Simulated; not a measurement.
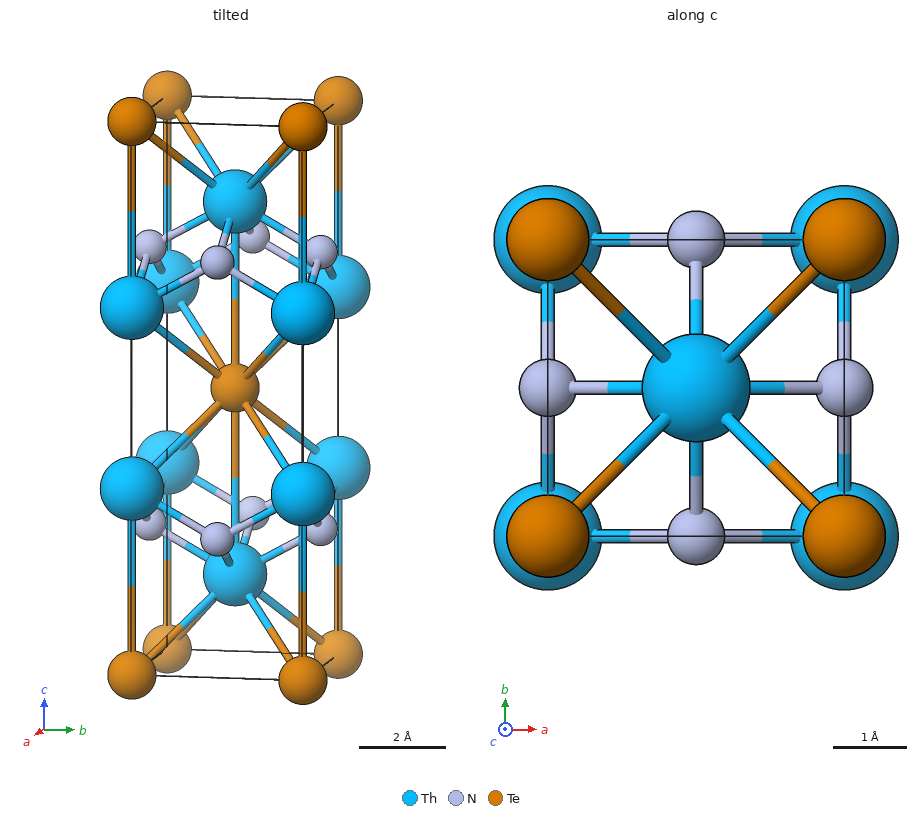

Ball-and-stick model, viewed slightly off an axis and along the c axis. Lines trace the edges of the conventional unit cell.

Th2TeN2, space group I4/mmm (No. 139), a = 4.11 Å, b = 4.11 Å, c = 13.17 Å, α = 90.00°, β = 90.00°, γ = 90.00°.

Level of theory and settings: DFT PBEsol, scalar-relativistic, plane waves, PAW, 420 eV cutoff, k-points about 0.27 Å⁻¹ apart, Gaussian smearing of 0.05 eV, no spin polarisation.

What does the calculation say: metal or gapped?

Answer. A semiconductor at this level, with a gap of 1.57 eV on the k-mesh (the true edges may lie between mesh points, so the gap can be somewhat smaller).

State the hydrostatic pressure.

Answer. The computed pressure is -3.8 GPa (stretched: it would shrink).

It goes back to a structure type known for this compound. Earlier steps of the study may have refined or changed the cell and positions. It went into a calculation with the program.

The PBEsol single point behind this (5 atoms in its input) took 4.5 s of wall time on 4 threads of Arm Neoverse V2, with a peak memory of 0.53 GiB. The host was shared, so the time is rough. The program was a development build.
